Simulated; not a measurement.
## Density-of-states calculation of SrZrO3

- system: SrZrO3 (Pm-3m, 5 atoms in the cell)
- method: DFT HSE06 form with screening 0.3 1/A, scalar-relativistic, plane waves, PAW, no spin polarisation

Figures and captions count atoms from 1; the log counts them from 0 in places.

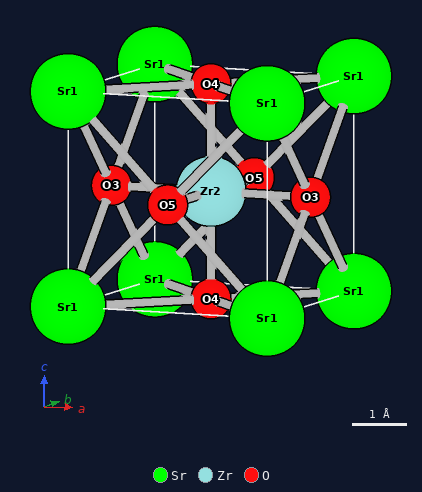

Fig. 1: The structure (ball-and-stick view of the cell of the calculation, seen slightly off an axis; atoms are numbered from 1 in the order of the input). An atom can appear more than once, as a periodic image.

Summary

```tsv
quantity	value
outcome	converged
space group (tolerance 0.01 Å)	Pm-3m (221)
electrons treated	40
free energy	−9443.5305 eV
Fermi energy	11.005 eV
gap on the k-point mesh	4.71 eV
pressure	5.82 GPa
largest force (length of the vector)	under 0.001 eV/Å
hardware	4 threads of Arm Neoverse V1, 24 GiB of memory available, shared host
wall time	11 s (CPU time 36 s)
peak memory	1.1 GiB
```

Notes

The program warns: the exchange loop's threshold is looser than advised for the stress; the SCF threshold is looser than advised for the printed stress. The cell is under a pressure of 5.8 GPa at this level, so it is not at its volume of zero pressure.

The input
```yaml
crystal:
  lattice:
    - [4.0940027329, 0.0, 0.0]
    - [0.0, 4.0940027329, 0.0]
    - [0.0, 0.0, 4.0940027329]
  atoms:
    - { symbol: Sr, position: [0.0, 0.0, 0.0] }
    - { symbol: Zr, position: [0.5, 0.5, 0.5] }
    - { symbol: O, position: [0.0, 0.5, 0.5] }
    - { symbol: O, position: [0.5, 0.5, 0.0] }
    - { symbol: O, position: [0.5, 0.0, 0.5] }
basis:
  ecutwfc: 420
  ecutrho_ratio: 4
kpoints:
  mp_grid: { grid: [4, 4, 4] }
hamiltonian:
  xc: { preset: hse06, exx: { coeff: 0.25, omega: 0.3 } }
scf:
  occupations: { method: gaussian, width: 0.05 }
  n_extra_bands: 13
output:
  forces: true
  stress: true
  eigenvalues: true
  populations: true
  dos: { projected: true, de: 0.02 }
  write_density: true
  write_potential: true
  elf: true
  volumetric_format: npy
```

Command:
```bash
dft run input.yaml --threads 4 --pin off --max-ram 8192MiB --backend cpu --events-out ev --progress --plain --runs-dir out
```

Log
```
Warning: output.stress: scf.convergence.dr2_threshold = 1e-7 eV (the SCF's general default) is looser than the 5e-10 eV advised for a printed stress (1e-10 eV for each atom of the cell: 5). What an SCF threshold leaves in a stress goes as its square root, and in the free energy as the threshold itself, and one threshold admits the most on a small cell: of the crystals measured, under no hybrid functional and no lock of the moments, on runs that ended without the residual-converged pass, on stresses that held no estimate of that error, the worst erred by over 100 MPa in a component at 1e-7 eV an atom and by under 5 at 1e-10. Set scf.convergence.dr2_threshold to 5e-10 eV or tighter. The threshold is an SCF's pass mark: one that does not reach it within its budget of iterations ends unconverged, or closes short of it on a stop that the run arms, and scf.convergence.dr2_threshold's page says what that costs each kind of run
Warning: output.stress: scf.exx.energy_threshold = 1e-6 eV is looser than the 5e-8 eV advised for a stress under a hybrid functional (1e-8 eV for each atom of the cell: 5). Every SCF of the exchange loop can meet its threshold on dr2 while the loop round them stops early: no threshold on dr2 bounds what that leaves in the stress. Set scf.exx.energy_threshold to 5e-8 eV or tighter. The threshold is the loop's pass mark: a loop that does not reach it within its budget of cycles ends unconverged, and scf.exx.energy_threshold's page has the law
scf.n_extra_bands = 13 over 20 filled bands (N_el = 40.0): the run solves 33 bands
Engine: dft, aarch64-unknown-linux-gnu
Pseudopotentials: kind: paw
Pseudopotential: Sr, paw, valence charge 10, recommended cutoff 420 eV (normal), Sr.paw
Pseudopotential: Zr, paw, valence charge 12, recommended cutoff 420 eV (normal), Zr.paw
Pseudopotential: O, paw, valence charge 6, recommended cutoff 420 eV (normal), O.paw
Functional definition: unnamed
  parameter a_1 = 0.25
  parameter omega_1 = 0.3/angstrom
  exchange = pbe_x + (-a_1)*pbe_x_sr(omega_1) + a_1*exact_x_sr(omega_1)
  correlation = pbe_c
Crystal: 5 atoms, lattice volume = 68.619 Å³
Basis set: ecut = 420 eV, 1357 PW (Γ), exchange–correlation on 60×60×60 points (8 copies of the dense FFT grid, shifted against one another)
Bands: 33, of which v1, the nominal top of the filled ones, is band 20 counted from 1 (19 counted from 0)
Symmetry: 48 space group operations
Space group: Pm-3m (ITA 221), of the structure as read, at distance tolerance 4.1e-5 Å
k-points: 10 of 64
Non-local potential: Sr, projectors of the file, l = 0: 3, l = 1: 2, l = 2: 2
Non-local potential: Zr, projectors of the file, l = 0: 3, l = 1: 2, l = 2: 2, l = 3: 2
Non-local potential: O, projectors of the file, l = 0: 2, l = 1: 2, l = 2: 1
PAW form: soft (Blöchl's): semilocal exchange-correlation on the pseudo side does not see the compensation charge
PAW frozen core: Sr, regenerated for the run's functional, and the local potential with it (the file was generated under x = pbe(κ = 0.804, μ = 0.2195149727645171), c = pbe(β = 0.06672455060314922))
PAW frozen core: Zr, regenerated for the run's functional, and the local potential with it (the file was generated under x = pbe(κ = 0.804, μ = 0.2195149727645171), c = pbe(β = 0.06672455060314922))
PAW frozen core: O, regenerated for the run's functional, and the local potential with it (the file was generated under x = pbe(κ = 0.804, μ = 0.2195149727645171), c = pbe(β = 0.06672455060314922))
PAW one-centre angular grid: Sr, 110 points (default); XC on 64 Gauss nodes
PAW one-centre angular grid: Zr, 590 points (default); XC on 64 Gauss nodes
PAW one-centre angular grid: O, 110 points (default); XC on 96 Gauss nodes
Initial density: superposition of atomic densities (neutral atoms: chi_scale 0, normalization atom), corrected by the library's trained network
Initial wavefunctions: pseudopotential atomic-orbital guess
Functional: x = pbe(κ = 0.804, μ = 0.2195149727645171), c = pbe(β = 0.06672455060314922), warm-up for x = pbe(κ = 0.804, μ = 0.2195149727645171) + 0.25 (exact − pbe) at short range (hse, ω = 0.3 Å⁻¹), c = pbe(β = 0.06672455060314922)
SCF iter   1: F=—  HF=-9439.032339 eV  |F-HF|=—  |Δ(HF+E_count)|=         —  Δρ=1.20e-3  dr2=4.87e-4  ethr=1.77e-3  ⟨swp⟩=2.0  Hψ=2292  notcnv=0
preconditioner: auto → none  [insulator: Δε(μ)=3.438 eV  Ē_g=18.839 eV  σ=0.050 eV  W_gap=1.00  n_scr=18 (ndim 8)  ℏωp=26.9 eV  f_vac=0.001  D(μ)=0.00/eV (n_scr^D=0)]
SCF iter   2: F=-9439.032776 eV  HF=-9439.032650 eV  |F-HF|=1.26e-4  |Δ(HF+E_count)|=   3.11e-4  Δρ=4.92e-4  dr2=6.32e-5  ethr=1.22e-6  ⟨swp⟩=3.4  Hψ=674  notcnv=0  defer=2
SCF 1 stopped early in 2 iterations: F = -9439.032776 eV  dr2 = 6.32e-5
  greatest PAW one-centre occupation: 0.995 electrons in one spin orbital (limit 2), on the Zr atom at site 1 (counted from 0), in its partial waves of l = 0
Initial density: handed on by an earlier stage of this run
Initial wavefunctions: those handed on with the density
Functional: x = pbe(κ = 0.804, μ = 0.2195149727645171) + 0.25 (exact − pbe) at short range (hse, ω = 0.3 Å⁻¹), c = pbe(β = 0.06672455060314922)
Exchange kernel: α = 0.2500, screened, ω = 0.3000 Å⁻¹, Wigner–Seitz truncation, v(0) = 502.5485 eV·Å³, q-mesh 4×4×4, nearest image of the exchange supercell L = 16.38 Å, pair-density grid 20×20×20, without the augmentation charges, whose exchange is taken in its separable form by FFT convolution over the k-point mesh (sized by the pseudopotential files, 30×30×30 at the most), smooth part of the exact exchange by density-matrix convolution
Frozen-core exchange: fock
SCF iter   1: F=—  HF=-9443.557633 eV  |F-HF|=—  |Δ(HF+E_count)|=         —  Δρ=1.07e-2  dr2=1.21e-1  ethr=1.58e-6  ⟨swp⟩=6.8  Hψ=1560  notcnv=0
preconditioner: auto → none  [insulator: Δε(μ)=4.969 eV  Ē_g=21.069 eV  σ=0.050 eV  W_gap=1.00  n_scr=18 (ndim 8)  ℏωp=26.9 eV  f_vac=0.001  D(μ)=0.00/eV (n_scr^D=0)]
SCF iter   2: F=—  HF=-9443.526851 eV  |F-HF|=—  |Δ(HF+E_count)|=   3.08e-2  Δρ=8.91e-3  dr2=3.85e-2  ethr=1.58e-6  ⟨swp⟩=5.0  Hψ=1215  notcnv=0
SCF iter   3: F=—  HF=-9443.518832 eV  |F-HF|=—  |Δ(HF+E_count)|=   8.02e-3  Δρ=2.26e-3  dr2=3.89e-3  ethr=1.58e-6  ⟨swp⟩=4.1  Hψ=915  notcnv=0
SCF iter   4: F=—  HF=-9443.530874 eV  |F-HF|=—  |Δ(HF+E_count)|=   1.20e-2  Δρ=1.28e-3  dr2=1.21e-3  ethr=1.58e-6  ⟨swp⟩=3.7  Hψ=740  notcnv=0
iter 5 solved again at ethr=8.60e-8 eV; its pass at ethr=1.58e-6 eV (dr2=3.44e-5 eV) is discarded
SCF iter   5: F=—  HF=-9443.530519 eV  |F-HF|=—  |Δ(HF+E_count)|=   3.56e-4  Δρ=3.01e-4  dr2=4.04e-5  ethr=8.60e-8  ⟨swp⟩=2.4  Hψ=1113  notcnv=0
SCF iter   6: F=-9443.530513 eV  HF=-9443.530512 eV  |F-HF|=1.68e-6  |Δ(HF+E_count)|=   7.24e-6  Δρ=2.94e-5  dr2=5.93e-6  ethr=8.60e-8  ⟨swp⟩=2.1  Hψ=535  notcnv=0
SCF 2 stopped early in 6 iterations: F = -9443.530513 eV  dr2 = 5.93e-6
  greatest PAW one-centre occupation: 0.993 electrons in one spin orbital (limit 2), on the Zr atom at site 1 (counted from 0), in its partial waves of l = 0
hybrid outer 1: dexx = +1.319e-2 eV, tail = 2.67e-5 eV
Exchange kernel: α = 0.2500, screened, ω = 0.3000 Å⁻¹, Wigner–Seitz truncation, v(0) = 502.5485 eV·Å³, q-mesh 4×4×4, nearest image of the exchange supercell L = 16.38 Å, pair-density grid 20×20×20, without the augmentation charges, whose exchange is taken in its separable form by FFT convolution over the k-point mesh (sized by the pseudopotential files, 30×30×30 at the most), smooth part of the exact exchange by density-matrix convolution
Frozen-core exchange: fock
SCF iter   1: F=—  HF=-9443.530480 eV  |F-HF|=—  |Δ(HF+E_count)|=         —  Δρ=1.01e-4  dr2=3.16e-6  ethr=3.34e-7  ⟨swp⟩=4.9  Hψ=912  notcnv=0
preconditioner: auto → none  [insulator: Δε(μ)=4.704 eV  Ē_g=21.020 eV  σ=0.050 eV  W_gap=1.00  n_scr=18 (ndim 8)  ℏωp=26.9 eV  f_vac=0.003  D(μ)=0.00/eV (n_scr^D=0)]
SCF iter   2: F=—  HF=-9443.530480 eV  |F-HF|=—  |Δ(HF+E_count)|=   7.29e-7  Δρ=1.46e-5  dr2=6.62e-8  ethr=7.68e-9  ⟨swp⟩=3.0  Hψ=652  notcnv=0
SCF iter   3: F=—  HF=-9443.530480 eV  |F-HF|=—  |Δ(HF+E_count)|=   4.95e-7  Δρ=7.74e-6  dr2=1.39e-8  ethr=8.02e-11  ⟨swp⟩=4.2  Hψ=905  notcnv=0  defer=2
SCF iter   4: F=-9443.530480 eV  HF=-9443.530480 eV  |F-HF|=2.64e-10  |Δ(HF+E_count)|=   4.60e-9  Δρ=1.10e-6  dr2=8.39e-10  ethr=3.37e-11  ⟨swp⟩=3.2  Hψ=624  notcnv=0  defer=1
SCF 3 converged in 4 iterations: F = -9443.530480 eV  dr2 = 8.39e-10
  Residual-converged pass: ⟨swp⟩=3.0  Hψ=628  notcnv=0  max |occ|·‖R‖ = 2.3e-6 eV (tolerance 2.4e-6 eV)  dr2=8.56e-10  dr2_onsite=5.14e-11  max |Δocc| = 0.0e0
```

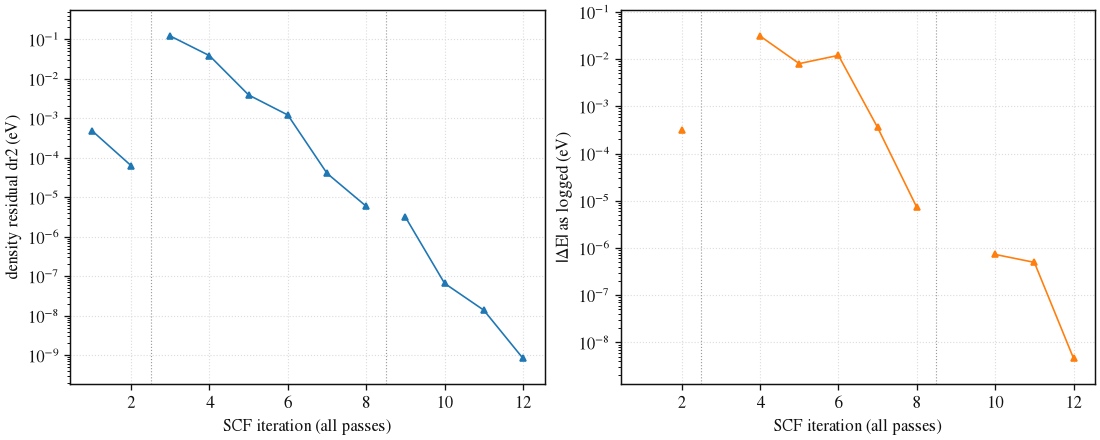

Fig. 2: Convergence of the self-consistent field: density residual dr2 and size of the energy change against the SCF iteration. The run starts with a semilocal functional; after that each stretch between dotted lines is one SCF of the hybrid functional between two exact rebuilds of the exchange operator by the outer loop. Early passes are stopped at a loose threshold. The passes take 2, 6 and 4 iterations.

```
hybrid outer 2: dexx = +6.381e-7 eV, tail = 7.90e-9 eV, Δε = 9.36e-4 eV (about 1.82e-5 eV left of the loop's levels)
hybrid SCF converged: 2 outer / 10 inner (+2 warm-up), last move |dexx| = 6.38e-7 eV, tail = 7.90e-9 eV
Stability not checked: this state was not tested for a lower state beside it, because the functional holds exact exchange (a hybrid, or Hartree-Fock), whose exchange loop this test does not read (fock_operator; see scf.lower_state_search)
Free energy (F): -9443.530480 eV
Frozen-core exchange: fock
Harris-Foulkes:  -9443.530480 eV  (|F-HF|=2.64e-10)
Internal energy: -9443.530480 eV  (E = F + TS)
E sigma→0 (E₀):  -9443.530480 eV
Fermi energy:    11.004979 eV
--- Per-component energies (eV) ---
  E_band       = -219.864435
  E_kinetic    = 1116.602492
  E_local      = -2244.116476  (includes V_loc(G=0)·N_el)
  E_nonlocal   = 415.571140
  E_hartree    = 715.190514
  E_xc         = -456.730929
  E_vxc        = -517.677759  (∫ρ·V_xc dr)
  E_exx        = -107.093982  (= α·E_x^exact, valence–valence)
  E_paw        = -6124.293165  (= ΣΔE_a)
  E_vpaw       = -206.444407  (= ΣTr[D̂ρ^β])
  E_aug_tail   = 0.007361  (compensation charges beyond the density's cutoff)
  E_ewald      = -2757.823086
  E_core_change = -0.844351  (= ΣΔE_core)
  E_smearing   = -0.000000  (= −TS)
  E_closure    = 0.000001  (closes the sum)
  Σ components = -9443.530480   (vs F -9443.530480, Δ=0.00e0)
--- Forces (eV/Å), atoms counted from 1 ---
  atom   1  Sr    -0.00000000     0.00000000    -0.00000000
  atom   2  Zr     0.00000000    -0.00000000     0.00000000
  atom   3  O      0.00000000     0.00000000    -0.00000000
  atom   4  O      0.00000000     0.00000000    -0.00000000
  atom   5  O     -0.00000000    -0.00000000     0.00000000
  max |Σ_I F_I| component: 9.16e-29 eV/Å
--- Stress (GPa, compression-positive) ---
        5.818216       0.000000       0.000000
        0.000000       5.818216       0.000000
        0.000000       0.000000       5.818216
  P = ⅓ Tr σ = 5.8182 GPa (58.182 kbar)
--- Band table (eV; the first three rows and the last of 10) ---
  k-point 0: bands = ["-40.7097", "-26.4970", "-17.6292", "-17.6292", "-17.6292", "-9.6142", "-9.2120", "-9.2120", "-7.2201", "-7.2201", "-7.2201", "6.6829", "6.6829", "6.6829", "7.5005", "7.5005", "7.5005", "8.2961", "8.2961", "8.2961", "13.3576", "13.3576", "13.3576", "14.7915", "15.0034", "15.0034", "18.2715", "18.2715", "18.5915", "18.5915", "18.5915", "25.5005", "25.5005"]
  k-point 1: bands = ["-40.7069", "-26.4921", "-17.8474", "-17.6219", "-17.6219", "-9.6909", "-9.1986", "-8.6029", "-7.2092", "-7.2092", "-7.0147", "5.7823", "6.5510", "6.5510", "6.8992", "7.0175", "7.0175", "7.1528", "8.1931", "8.1931", "13.5823", "14.6811", "14.6811", "15.7212", "15.8527", "16.1345", "17.9921", "18.2799", "18.8014", "18.8014", "19.9470", "23.6497", "25.6654"]
  k-point 2: bands = ["-40.7042", "-26.4871", "-18.0461", "-17.6146", "-17.6146", "-9.8388", "-9.1851", "-7.8321", "-7.1983", "-7.1983", "-6.8332", "4.3955", "6.3044", "6.4177", "6.4177", "6.6095", "6.6095", "6.8472", "8.1418", "8.1418", "13.8589", "16.2476", "16.2476", "16.6256", "16.7556", "17.3850", "18.2811", "18.3787", "18.6459", "18.6459", "20.4506", "21.5995", "24.2375"]
  k-point 9: bands = ["-40.6932", "-26.4646", "-18.0235", "-18.0235", "-18.0235", "-7.8127", "-7.8127", "-7.8127", "-7.3990", "-7.3990", "-7.3990", "4.2759", "4.2759", "4.7616", "4.8769", "4.8769", "4.8769", "8.6524", "8.6524", "8.6524", "16.3017", "16.3017", "16.3017", "17.8775", "17.8775", "17.8775", "18.5984", "18.9926", "18.9926", "23.0447", "23.0447", "23.0447", "23.6900"]
--- Löwdin populations: 5 sites ---
  site symbol       q [e]
     0     Sr      8.2376
     1     Zr     10.6726
     2      O      6.9197
     3      O      6.9197
     4      O      6.9197
  spilling = 0.008266 (of n_electrons = 40.000000)
```

File populations.tsv
```
# site	symbol	l	j	q
# orbitals = lowdin
# n_electrons = 40.000000
# spilling = 0.008266
0	Sr	0_4S	-	1.956694
0	Sr	0_5S	-	0.307523
0	Sr	1_4P	-	5.973338
1	Zr	0_4S	-	1.940480
1	Zr	0_5S	-	0.447633
1	Zr	1_4P	-	5.980561
1	Zr	2_4D	-	2.303932
2	O	0_2S	-	1.751487
2	O	1_2P	-	5.168240
3	O	0_2S	-	1.751487
3	O	1_2P	-	5.168240
4	O	0_2S	-	1.751487
4	O	1_2P	-	5.168240
```

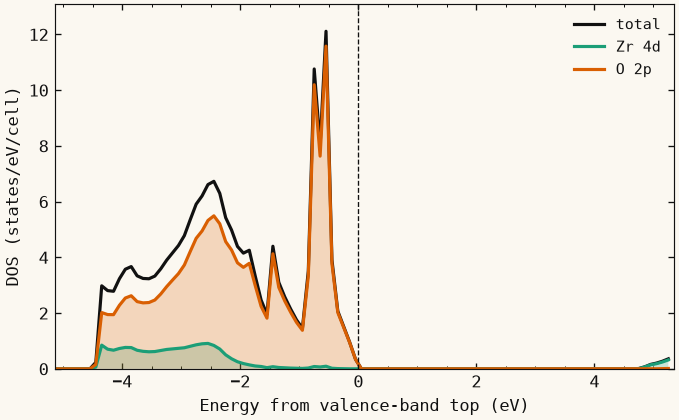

Fig. 3: Density of states (projected on Löwdin-orthogonalised atomic shells), with energies from the valence-band top. There is a gap of 4.71 eV on the k-point mesh.

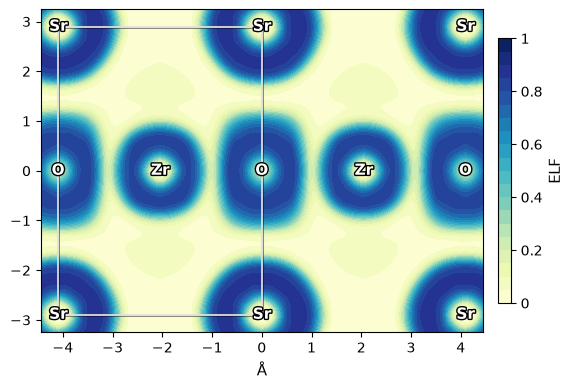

Fig. 4: ELF on the (101̄) plane of the conventional cell. The section cuts through Sr, Zr and O sites. Zr–O (2.05 Å): the ELF peaks at about 0.85 in the valence shell of O, 0.6 Å from its nucleus, and drops to about 0.20 between the two atoms. Sr–O (2.89 Å): the ELF is about 0.05 at the midpoint (two separate closed shells). The strong features right at Sr and Zr lie inside the PAW spheres (semicore, d or f shells) and say nothing about bonding. The plotted fields are those of the smooth pseudo-waves, so they aren't physical inside the PAW spheres.

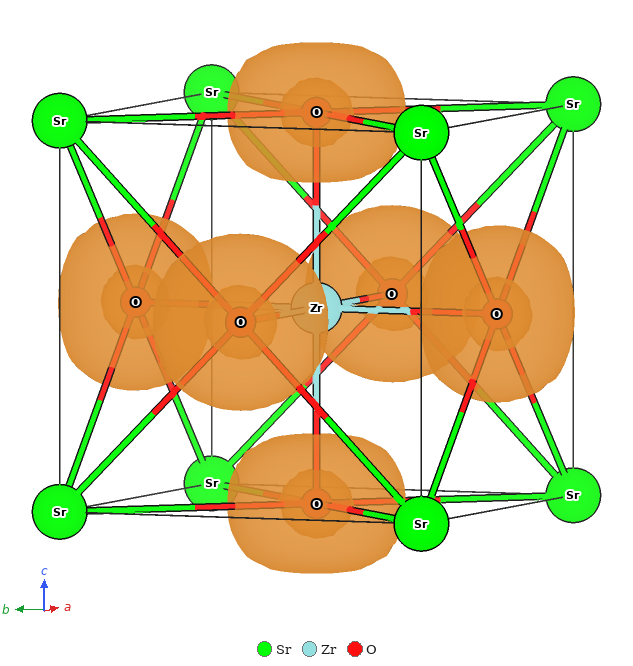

Fig. 5: Isosurface of the ELF at 0.7 (orange), seen at an oblique angle. Only the valence region is drawn (cores and ρ < 0.01 e/Å³ removed). Sticks mark near contacts. The outline is the cell set on symmetry axes. Profiles from the grid: Zr–O (2.05 Å): the ELF peaks at about 0.85 in the valence shell of O, 0.6 Å from its nucleus, and drops to about 0.20 between the two atoms. Sr–O (2.89 Å): the ELF is about 0.05 at the midpoint, which marks a largely ionic contact.
